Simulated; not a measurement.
System: rocksalt BN, space group Fm-3m (No. 225), 2 atoms in the primitive cell; at the first point, cubic a = 3.459 Å, relaxed at zero pressure beforehand. The cell is squeezed uniformly and kept in this structure, whether or not it stays the stable one. LDA, all-electron LAPW, no spin polarisation, no spin-orbit coupling, 15×15×15 k mesh, Fermi-Dirac smearing of 0.05 eV.

Q: How will the gap change from 0.2 GPa to 745 GPa?

A: The gap grows from 1.63 eV at 0.2 GPa to 6.59 eV at 745 GPa.

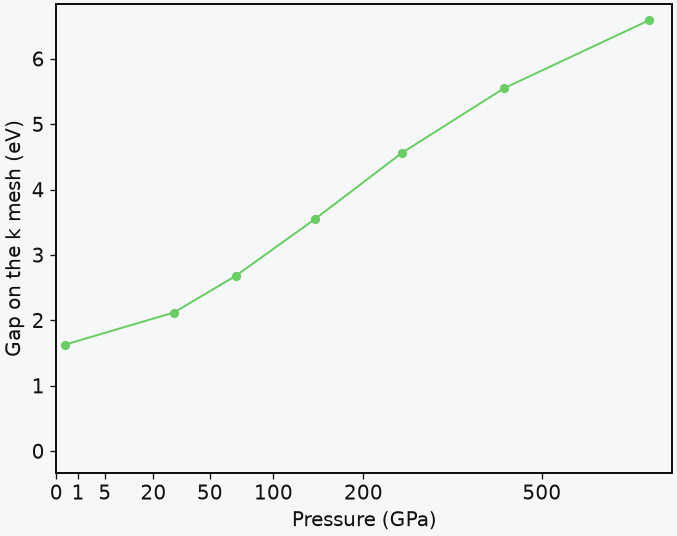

Smallest gap on the k mesh (the pressure axis goes as the square root).

```csv
pressure,gap (eV),V/V0
0.2 GPa,1.63,1.00
29 GPa,2.12,0.94
68 GPa,2.68,0.88
142 GPa,3.55,0.80
253 GPa,4.56,0.72
425 GPa,5.55,0.64
745 GPa,6.59,0.55
```

LDA, GGA and most meta-GGA functionals understate gaps. The usual form of BN is layered hexagonal. A mesh with an odd division misses points of the zone boundary, where band edges can lie.

Time and hardware: 7 timed runs behind this (inputs of 2 atoms) took 5.6 to 7.5 s of wall time each (median 6.2 s), on one thread of Arm Neoverse V2. The hosts were shared, so the times are rough. The program was a development build.
